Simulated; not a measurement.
System: CoSn₃, space group Pm-3m (No. 221) (cell built by us, not taken from a database).

The given structure:
```yaml
crystal:
  lattice:
    - [4.49228, 0.00000, 0.00000]
    - [0.00000, 4.49228, 0.00000]
    - [0.00000, 0.00000, 4.49228]
  atoms:
    - { symbol: Sn, position: [0.00000, 0.50000, 0.50000] }
    - { symbol: Sn, position: [0.50000, 0.00000, 0.50000] }
    - { symbol: Sn, position: [0.50000, 0.50000, 0.00000] }
    - { symbol: Co, position: [0.00000, 0.00000, 0.00000] }
```

Input of one of the runs behind the figure:
```
crystal:
  lattice:
    - [4.4922809632, 0.0, 0.0]
    - [0.0, 4.4922809632, 0.0]
    - [0.0, 0.0, 8.9845619264]
  atoms:
    - { symbol: Sn, position: [1.0, 0.5, 0.25] }
    - { symbol: Sn, position: [0.5, 1.0, 0.25] }
    - { symbol: Sn, position: [0.5, 0.5, 1.0] }
    - { symbol: Co, position: [1.0, 1.0, 0.0], spin: 2.0 }
    - { symbol: Sn, position: [1.0, 0.5, 0.75] }
    - { symbol: Sn, position: [0.5, 1.0, 0.75] }
    - { symbol: Sn, position: [0.5, 0.5, 0.5] }
    - { symbol: Co, position: [1.0, 1.0, 0.5], spin: -2.0 }
basis:
  ecutwfc: 420
kpoints:
  mp_grid: { grid: [10, 10, 5] }
hamiltonian:
  xc: pbe
scf:
  occupations: { method: gaussian, width: 0.1 }
  lower_state_search: "off"
output:
  forces: true
  stress: true
  eigenvalues: true
  populations: true
  write_density: true
  write_potential: true
  elf: true
  volumetric_format: npy
magnetization:
  spin_polarized: true
```

Run as:
```bash
dft run input.yaml --threads 1 --pin off --max-ram 2560MiB --backend cpu --events-out ev --progress --plain --runs-dir out
```

How it was computed, with an electronic-structure code: several magnetic starts of one crystal ranked at fixed atoms, signs over the magnetic atoms (u up, d down), a propagation vector with a half doubling the cell with reversed moments; plane-wave DFT of a periodic cell. Level: PBE.

- cell charge: 0 e
- exact exchange fraction: 0
- potentials: PAW default
- wave cutoff: 420 eV
- k mesh: 10x10x10
- occupation rule: Gaussian
- occupation width: 0.1 eV

The k mesh is that of the cell as given; doubled cells use half as many points along the doubled vectors; key: 1 = non-magnetic; 2 = ferromagnetic; 3 = parallel large; 4 = antiferromagnetic doubled q=(0 0 1/2); 5 = antiferromagnetic doubled q=(0 1/2 1/2); 6 = antiferromagnetic doubled q=(1/2 1/2 1/2); 7 = parallel small.

Describe the result: the energy above the lowest of each magnetic start.

Among these starts the lowest is no. 4; the next, no. 5, is 7.2 meV/atom higher. In rising order: no. 4 (0.0), no. 5 (7.2), no. 3 (8.2), no. 7 (8.2), no. 2 (8.2), no. 6 (15.4), no. 1 (45.0), in meV/atom. The largest site moment, in μB, is 0.000 for no. 1, 1.548 for no. 2, 1.548 for no. 3, 1.609 for no. 4, 1.611 for no. 5, 1.556 for no. 6 and 1.548 for no. 7. The final order is non-magnetic for no. 1, ferromagnetic for no. 2, ferromagnetic for no. 3, antiferromagnetic for no. 4, antiferromagnetic for no. 5, antiferromagnetic for no. 6 and ferromagnetic for no. 7.

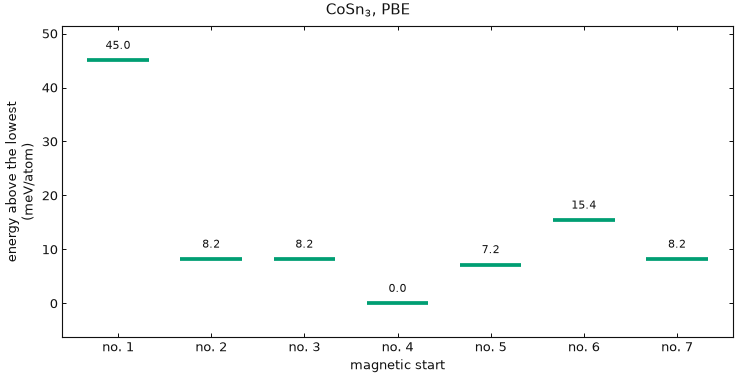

Run times: 7 timed runs behind this (PBE single point; inputs of 4 to 8 atoms) took 7.8 s to 2 min of wall time each (median 42 s), on one thread of Intel Xeon Platinum 8375C (Ice Lake). The hosts were shared with other jobs. The program was a development build.
